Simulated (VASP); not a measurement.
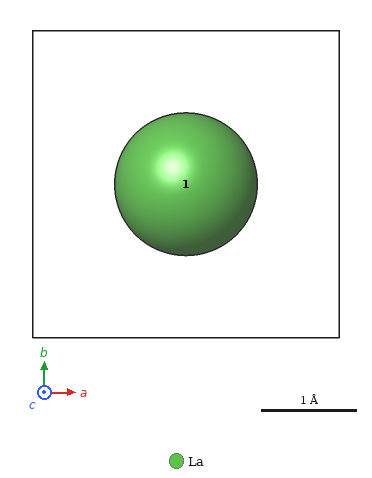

**Figure 1.** The input geometry (ball-and-stick view of the cell of the calculation, along the c axis; atoms are numbered from 1 in the order of the input). Near neighbours in the crystal (not all of them lie inside the picture): La has 6 La at 3.23 Å.

## La: geometry relaxation (part 1 of 2)

System: La (Pm-3m, 1 atom in the cell).
Method: Kohn-Sham DFT of a periodic cell, RPBE with D3(BJ), DFT+U, VASP PAW PBE potentials, recommended, no spin polarisation (VASP 6.6.1).

The structure was built on a prototype by a generator; it need not be a known phase. Some settings of this run were made unusual or wrong on purpose. The geometry was changed: volume scaled by 0.92.

**INCAR**
```
SYSTEM = La
PREC = Low ; ENCUT = 180
EDIFF = 1E-6 ; ISMEAR = 1
SIGMA = 0.2 ; LREAL = .False.
LASPH = .True. ; NELM = 50
ALGO = Normal ; ISIF = 3
LWAVE = .False. ; LCHARG = .False.
LMAXMIX = 6 ; LDAU = .True.
LDAUTYPE = 2 ; LDAUL = 3
LDAUU = 4 ; LDAUJ = 0
LDAUPRINT = 1 ; GGA = RP
IVDW = 12 ; IBRION = 2
NSW = 30 ; EDIFFG = -0.005
```

**KPOINTS**
```
regular mesh
0
Gamma
  8 8 8
  0 0 0
```

**POSCAR**
```
La
1.0
    3.2278180706      0.0000000000      0.0000000000
    0.0000000000      3.2278180706      0.0000000000
    0.0000000000      0.0000000000      3.2278180706
La
1
Direct
    0.5000000000      0.5000000000      0.5000000000
```

Command:
```bash
cat potpaw_PBE.64/La/POTCAR > POTCAR
mpirun -np 1 vasp_std > vasp.out
```

**OSZICAR**
```
N       E                     dE             d eps       ncg     rms          rms(c)
DAV:   1     0.743156549508E+02    0.74316E+02   -0.26452E+03   630   0.537E+02
DAV:   2     0.369875431610E+00   -0.73946E+02   -0.72749E+02   838   0.208E+02
DAV:   3    -0.359624209809E+01   -0.39661E+01   -0.39058E+01  1028   0.527E+01
DAV:   4    -0.375740330432E+01   -0.16116E+00   -0.15954E+00   944   0.889E+00
DAV:   5    -0.377015020476E+01   -0.12747E-01   -0.12742E-01  1075   0.205E+00    0.365E+00
DAV:   6    -0.374872980733E+01    0.21420E-01   -0.15353E-02  1051   0.116E+00    0.214E+00
DAV:   7    -0.373371804231E+01    0.15012E-01   -0.28618E-02  1086   0.169E+00    0.116E-01
DAV:   8    -0.373406601809E+01   -0.34798E-03   -0.14468E-03  1064   0.279E-01    0.470E-02
DAV:   9    -0.373409455759E+01   -0.28539E-04   -0.77508E-05   985   0.573E-02    0.249E-02
DAV:  10    -0.373410691964E+01   -0.12362E-04   -0.53092E-05  1110   0.538E-02    0.351E-03
DAV:  11    -0.373410710918E+01   -0.18954E-06   -0.23265E-06  1041   0.158E-02
   1 F= -.73529720E+01 E0= -.73532905E+01  d E =-.735297E+01
       N       E                     dE             d eps       ncg     rms          rms(c)
DAV:   1    -0.224335911526E+02   -0.18699E+02   -0.75089E+02   669   0.326E+02    0.269E+01
DAV:   2    -0.581545496597E+01    0.16618E+02   -0.26005E+01   893   0.857E+01    0.118E+01
DAV:   3    -0.107190949680E+01    0.47435E+01   -0.23503E+01   949   0.588E+01    0.469E+00
DAV:   4    -0.111677202212E+01   -0.44863E-01   -0.20396E+00   952   0.223E+01    0.128E+00
DAV:   5    -0.110605318063E+01    0.10719E-01   -0.33509E-01  1124   0.702E+00    0.466E-01
DAV:   6    -0.110721258015E+01   -0.11594E-02   -0.83149E-03   756   0.854E-01    0.441E-01
DAV:   7    -0.111106323327E+01   -0.38507E-02   -0.46816E-03   865   0.115E+00    0.193E-01
DAV:   8    -0.111099832092E+01    0.64912E-04   -0.57543E-04  1085   0.254E-01    0.605E-02
DAV:   9    -0.111100173360E+01   -0.34127E-05   -0.20682E-05  1012   0.447E-02    0.374E-02
DAV:  10    -0.111099839166E+01    0.33419E-05   -0.21644E-05  1007   0.631E-02    0.795E-03
DAV:  11    -0.111099929773E+01   -0.90607E-06   -0.95247E-07   750   0.125E-02
   2 F= -.80615961E+01 E0= -.80616837E+01  d E =-.708624E+00
       N       E                     dE             d eps       ncg     rms          rms(c)
DAV:   1    -0.360728010862E+01   -0.24963E+01   -0.40891E+01   728   0.728E+01    0.743E+00
DAV:   2    -0.242197668492E+01    0.11853E+01   -0.49724E+00   955   0.309E+01    0.232E+00
DAV:   3    -0.225991722425E+01    0.16206E+00   -0.51659E-01  1023   0.867E+00    0.491E-01
DAV:   4    -0.225657039845E+01    0.33468E-02   -0.60135E-02  1053   0.205E+00    0.330E-01
DAV:   5    -0.225746495117E+01   -0.89455E-03   -0.22535E-02   916   0.196E+00    0.261E-01
DAV:   6    -0.225601676061E+01    0.14482E-02   -0.44576E-03   952   0.772E-01    0.521E-02
DAV:   7    -0.225597480199E+01    0.41959E-04   -0.40058E-04  1015   0.232E-01    0.151E-02
DAV:   8    -0.225597060831E+01    0.41937E-05   -0.18178E-05   919   0.542E-02    0.229E-03
DAV:   9    -0.225597061002E+01   -0.17051E-08   -0.41926E-07   597   0.561E-03
   3 F= -.81657565E+01 E0= -.81625251E+01  d E =-.812784E+00
       N       E                     dE             d eps       ncg     rms          rms(c)
DAV:   1    -0.218976361720E+01    0.66207E-01   -0.25191E-01   710   0.588E+00    0.529E-01
DAV:   2    -0.218345229681E+01    0.63113E-02   -0.17416E-02   891   0.179E+00    0.222E-01
DAV:   3    -0.218191451305E+01    0.15378E-02   -0.75115E-03   963   0.106E+00    0.495E-02
DAV:   4    -0.218191621777E+01   -0.17047E-05   -0.26499E-04   903   0.204E-01    0.209E-02
DAV:   5    -0.218192817717E+01   -0.11959E-04   -0.41866E-05  1045   0.654E-02    0.987E-03
DAV:   6    -0.218192971060E+01   -0.15334E-05   -0.71434E-06   900   0.390E-02    0.897E-04
DAV:   7    -0.218192984681E+01   -0.13621E-06   -0.17941E-07   393   0.381E-03
   4 F= -.81672931E+01 E0= -.81639544E+01  d E =-.814321E+00
       N       E                     dE             d eps       ncg     rms          rms(c)
DAV:   1    -0.211394033039E+01    0.67989E-01   -0.25120E-01   701   0.591E+00    0.534E-01
DAV:   2    -0.210765031996E+01    0.62900E-02   -0.17452E-02   906   0.182E+00    0.223E-01
DAV:   3    -0.210611382820E+01    0.15365E-02   -0.74252E-03   956   0.107E+00    0.490E-02
DAV:   4    -0.210611643125E+01   -0.26030E-05   -0.26920E-04   911   0.205E-01    0.204E-02
DAV:   5    -0.210612909383E+01   -0.12663E-04   -0.49344E-05  1045   0.674E-02    0.105E-02
DAV:   6    -0.210613034528E+01   -0.12514E-05   -0.85306E-06   908   0.422E-02    0.100E-03
DAV:   7    -0.210613043782E+01   -0.92541E-07   -0.22582E-07   422   0.426E-03
   5 F= -.81678035E+01 E0= -.81644419E+01  d E =-.814831E+00
```

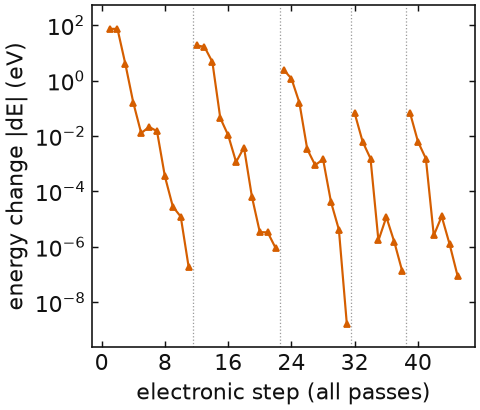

**Figure 2.** Convergence of the self-consistent field: energy change |dE| against the electronic step. Each stretch between dotted lines is the SCF of one geometry step of a relaxation. The 5 ionic steps take 7 to 11 electronic steps each.

**Parts of OUTCAR**
```
SYSTEM = La
   PREC = Low
   ENCUT = 180
   EDIFF = 1E-6
   ISMEAR = 1
   LREAL = .False.
   LASPH = .True.
   NELM = 50
   ISIF = 3
   GGA = RP
   IVDW = 12
   IBRION = 2
   NSW = 30
   EDIFFG = -0.005
 IVDW          = 12
 VDW_S6        =  1.00000000  s6, scaling of the dipole-dipole dispersion
 VDW_S8        =  0.83179998  s8, scaling of the dipole-quadrupole dispersion
 VDW_A1        =  0.18200000  a1, scaling of the critical radii
 VDW_A2        =  4.00939989  a2, offset of the critical radii
 VDW_RADIUS    = 50.20216178  two-body interaction cutoff (in Angstroms)
 VDW_CNRADIUS  = 21.16708996  CN, coordination number cutoff (in Angstroms)

 ion  position               nearest neighbor table
   1  0.500  0.500  0.500-

  LATTYP: Found a simple cubic cell.
 ALAT       =     3.2278180706

  Lattice vectors:

 A1 = (   3.2278180706,   0.0000000000,   0.0000000000)
 A2 = (   0.0000000000,   3.2278180706,   0.0000000000)
 A3 = (   0.0000000000,   0.0000000000,   3.2278180706)

Analysis of symmetry for initial positions (statically):
=====================================================================
 Subroutine PRICEL returns:
 Original cell was already a primitive cell.

 Routine SETGRP: Setting up the symmetry group for a
 simple cubic supercell.

 Subroutine GETGRP returns: Found 48 space group operations
 (whereof 48 operations were pure point group operations)
 out of a pool of 48 trial point group operations.

The static configuration has the point symmetry O_h .

Analysis of symmetry for dynamics (positions and initial velocities):
=====================================================================
 Subroutine PRICEL returns:
 Original cell was already a primitive cell.

 Routine SETGRP: Setting up the symmetry group for a
 simple cubic supercell.

 Subroutine GETGRP returns: Found 48 space group operations
 (whereof 48 operations were pure point group operations)
 out of a pool of 48 trial point group operations.

The dynamic configuration has the point symmetry O_h .

 Subroutine INISYM returns: Found 48 space group operations
 (whereof 48 operations are pure point group operations),
 and found     1 'primitive' translations

----------------------------------------------------------------------------------------

                                     Primitive cell

  volume of cell :      33.6300

  direct lattice vectors                    reciprocal lattice vectors
     3.227818071  0.000000000  0.000000000     0.309806804  0.000000000  0.000000000
     0.000000000  3.227818071  0.000000000     0.000000000  0.309806804  0.000000000
     0.000000000  0.000000000  3.227818071     0.000000000  0.000000000  0.309806804

  length of vectors
     3.227818071  3.227818071  3.227818071     0.309806804  0.309806804  0.309806804

  position of ions in fractional coordinates (direct lattice)
     0.500000000  0.500000000  0.500000000

  ion indices of the primitive-cell ions
   primitive index   ion index
                 1           1

----------------------------------------------------------------------------------------

 KPOINTS: regular mesh

Automatic generation of k-mesh.
 Grid dimensions read from file:
 generate k-points for:    8    8    8

 Generating k-lattice:

  Cartesian coordinates                     Fractional coordinates (reciprocal lattice)
     0.038725850  0.000000000  0.000000000     0.125000000  0.000000000  0.000000000
     0.000000000  0.038725850  0.000000000     0.000000000  0.125000000  0.000000000
     0.000000000  0.000000000  0.038725850     0.000000000  0.000000000  0.125000000

  Length of vectors
     0.038725850  0.038725850  0.038725850

  Shift w.r.t. Gamma in fractional coordinates (k-lattice)
     0.000000000  0.000000000  0.000000000

 Subroutine IBZKPT returns following result:
 ===========================================

 Found     35 irreducible k-points:

 Following reciprocal coordinates:
            Coordinates               Weight
  0.000000  0.000000  0.000000      1.000000
  0.125000  0.000000  0.000000      6.000000
  0.250000  0.000000  0.000000      6.000000
  0.375000  0.000000  0.000000      6.000000
  0.500000  0.000000  0.000000      3.000000
  0.125000  0.125000  0.000000     12.000000
  0.250000  0.125000  0.000000     24.000000
  0.375000  0.125000  0.000000     24.000000
  0.500000  0.125000  0.000000     12.000000
  0.250000  0.250000  0.000000     12.000000
  0.375000  0.250000  0.000000     24.000000
  0.500000  0.250000  0.000000     12.000000
  0.375000  0.375000  0.000000     12.000000
  0.500000  0.375000  0.000000     12.000000
  0.500000  0.500000  0.000000      3.000000
  0.125000  0.125000  0.125000      8.000000
  0.250000  0.125000  0.125000     24.000000
  0.375000  0.125000  0.125000     24.000000
  0.500000  0.125000  0.125000     12.000000
  0.250000  0.250000  0.125000     24.000000
  0.375000  0.250000  0.125000     48.000000
  0.500000  0.250000  0.125000     24.000000
  0.375000  0.375000  0.125000     24.000000
  0.500000  0.375000  0.125000     24.000000
 [... further k-points ...]
   k-points           NKPTS =     35   k-points in BZ     NKDIM =     35   number of bands    NBANDS=      9
   number of dos      NEDOS =    301   number of ions     NIONS =      1
   total plane-waves  NPLWV =   1728
   dimension x,y,z NGX =    12 NGY =   12 NGZ =   12
   dimension x,y,z NGXF=    20 NGYF=   20 NGZF=   20
   ions per type =               1
   NGX,Y,Z   is equivalent  to a cutoff of   6.18,  6.18,  6.18 a.u.
   NGXF,Y,Z  is equivalent  to a cutoff of  10.30, 10.30, 10.30 a.u.
 SYSTEM =  La
   PREC   = low       normal or accurate (medium, high low for compatibility)
   ISTART =      0    job   : 0-new  1-cont  2-samecut
   ICHARG =      2    charge: 1-file 2-atom 10-const
   ISPIN  =      1    spin polarized calculation?
   LNONCOLLINEAR =      F non collinear calculations
   LSORBIT =      F    spin-orbit coupling
   LASPH  =      T    aspherical Exc in radial PAW
   ENCUT  =  180.0 eV  13.23 Ry    3.64 a.u.   3.53  3.53  3.53*2*pi/ulx,y,z
   NELM   =     50;   NELMIN=  2; NELMDL= -5     # of ELM steps
   EDIFF  = 0.1E-05   stopping-criterion for ELM
   LREAL  =      F    real-space projection
   EDIFFG = -.5E-02   stopping-criterion for IOM
   NSW    =     30    number of steps for IOM
   IBRION =      2    ionic relax: 0-MD 1-quasi-New 2-CG
   NFREE  =      1    steps in history (QN), initial steepest desc. (CG)
   ISIF   =      3    stress and relaxation
   ISYM   =      2    0-nonsym 1-usesym 2-fastsym
   POTIM  = 0.5000    time-step for ionic-motion
   TEBEG  =    0.0;   TEEND  =   0.0 temperature during run
   PSTRESS=    0.0 pullay stress
   NELECT =      11.0000    total number of electrons
   NUPDOWN=      -1.0000    fix difference up-down
   EMIN   =  10.00;   EMAX   =-10.00  energy-range for DOS
   EFERMI =   0.00;   METHOD = LEGACY
   ISMEAR =     1;   SIGMA  =   0.20  broadening in eV -4-tet -1-fermi 0-gaus
   EFERMI_NEDOS =   21; number of points for ismear=-14 and -15
   IALGO  =     38    algorithm
   IMIX   =      4    mixing-type and parameters
     AMIX     =   0.40;   BMIX     =  1.00
     AMIX_MAG =   1.60;   BMIX_MAG =  1.00
  volume/ion in A,a.u.               =      33.63       226.95
  Fermi-wavevector in a.u.,A,eV,Ry     =   1.127968  2.131550 17.310845  1.272311
  Thomas-Fermi vector in A             =   2.264656
   LORBIT       =      0    0 simple, 1 ext, 2 COOP (PROOUT), +10 PAW based schemes
 LDA+U is selected, type is set to LDAUTYPE =  2
   angular momentum for each species LDAUL =     3
   U (eV)           for each species LDAUU =   4.0
   J (eV)           for each species LDAUJ =   0.0
   GGA     = RP    functional components
   LHFCALC =     F    Hartree Fock is set to
   AEXX    =    0.0000 exact exchange contribution
   IVDW    =    12    specifies the selected vdW correction
   LEPSILON=     F    determine dielectric tensor
   LRPA    =     F    only Hartree local field effects (RPA)
 conjugate gradient relaxation of ions
 non-spin polarized calculation
 Methfessel and Paxton  Order N= 1 SIGMA  =   0.20
  energy-cutoff  :      180.00
  volume of cell :       33.63
 maximum number of plane-waves:       193
   NGX =  7   NGY =  7   NGZ =  7

--------------------------------------- Ionic step        1  -------------------------------------------

 number of electron      10.9999783 magnetization

 Free energy of the ion-electron system (eV)
  ---------------------------------------------------
  ext. energy  EPLUGINS =         0.00000000
  ---------------------------------------------------
  free energy    TOTEN  =        -3.73410711 eV

  energy without entropy =       -3.73506247  energy(sigma->0) =       -3.73442556

 E-fermi :   8.9308     XC(G=0):  -9.8432     alpha+bet :-16.8899

 val. band max:        8.8890379832   @ k =   0.5000   0.2500   0.2500
 cond. band min:       8.9408031725   @ k =   0.5000   0.1250   0.1250
 fundamental gap:      0.0517651893
 Fermi energy:         8.9307565060

 k-point     1 :       0.0000    0.0000    0.0000
  band No.  band energies     occupation
      1     -24.4447      2.00000
      2      -6.8807      2.00000
      3      -6.8807      2.00000
      4      -6.8807      2.00000
      5       6.0383      2.00000
      6       7.5237      2.00000
      7       7.5237      2.00000
      8      12.6939     -0.00000
      9      12.7049     -0.00000

 k-point     2 :       0.1250    0.0000    0.0000
  band No.  band energies     occupation
      1     -24.4004      2.00000
      2      -7.2874      2.00000
      3      -6.8452      2.00000
      4      -6.8452      2.00000
      5       6.4047      2.00000
      6       7.6329      2.00000
      7       8.1419      2.00000
      8      12.5697     -0.00000
      9      12.6085     -0.00000

 k-point     3 :       0.2500    0.0000    0.0000
  band No.  band energies     occupation
      1     -24.2910      2.00000
      2      -8.1578      2.00000
      3      -6.7592      2.00000
      4      -6.7592      2.00000
      5       7.0862      2.00000
      6       7.9200      2.00000
      7       9.8504     -0.00000
      8      12.2248     -0.00000
      9      12.2559     -0.00000

 k-point     4 :       0.3750    0.0000    0.0000
  band No.  band energies     occupation
      1     -24.1788      2.00000
      2      -8.9233      2.00000
      3      -6.6709      2.00000
      4      -6.6709      2.00000
      5       7.8581      2.00000
      6       8.2661      2.00003
      7      10.8315     -0.00000
      8      11.9394     -0.00000
      9      12.0865     -0.00000

 k-point     5 :       0.5000    0.0000    0.0000
  band No.  band energies     occupation
      1     -24.1314      2.00000
      2      -9.2161      2.00000
      3      -6.6343      2.00000
      4      -6.6343      2.00000
      5       8.3339      2.00020
      6       8.4250      2.00203
      7      10.4940     -0.00000
      8      11.7389     -0.00000
      9      11.8651     -0.00000

 [... the levels of 18 k-points are left out ...]

 k-point    24 :       0.5000    0.3750    0.1250
  band No.  band energies     occupation
      1     -23.8301      2.00000
      2      -8.8433      2.00000
      3      -8.5073      2.00000
      4      -6.7956      2.00000
      5       6.5998      2.00000
      6      10.0104     -0.00000
      7      10.5345     -0.00000
      8      11.0975     -0.00000
      9      12.5362     -0.00000

 [... further k-points ...]

------------------------ aborting loop because EDIFF is reached ----------------------------------------

 Edisp (eV)   -3.61886

 E8    (eV) :    -2.8255

  FORCE on cell =-STRESS in cart. coord.  units (eV):
  Direction    XX          YY          ZZ          XY          YZ          ZX
  --------------------------------------------------------------------------------------
  -------------------------------------------------------------------------------------
  Total      -3.52586    -3.52586    -3.52586     0.00000     0.00000     0.00000
  in kB    -167.97630  -167.97630  -167.97630     0.00000     0.00000     0.00000
  external pressure =     -167.98 kB  Pullay stress =        0.00 kB

 VOLUME and BASIS-vectors are now :
```

The RPBE+D3(BJ)+U cell relaxation behind this took 10 s of wall time on one MPI rank of Intel Xeon 6975P-C (Granite Rapids). The host was shared with other jobs.
